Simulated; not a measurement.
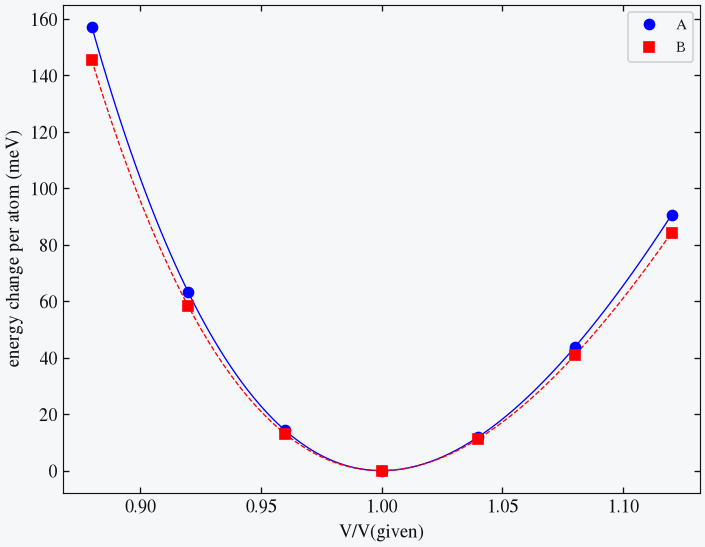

The figure shows the energy change per atom against V/V(given), with one curve for each functional, for Au (space group P6/mmm). The labels are replaced by letters. In alphabetical order the cases are: PBE; r2SCAN.

How it was computed, with an electronic-structure code: plane-wave DFT, scalar-relativistic PAW made under PBE with cores redone for the functional, no dispersion; the given relaxed cell is scaled uniformly, energy at zero smearing counts from the unscaled cell, pressure at the given Fermi-Dirac smearing is positive in compression. All runs: no spin polarisation.

- smearing width: 0.1 eV
- k mesh: 9×9×13

Q: Which letter stands for which functional?

A: A: r2SCAN; B: PBE.

Time and hardware: 14 timed runs behind this took 7.5 to 38 s of wall time each (median 16 s), on one thread of Intel Xeon Platinum 8259CL (Skylake/Cascade Lake). Shared hosts; development build.
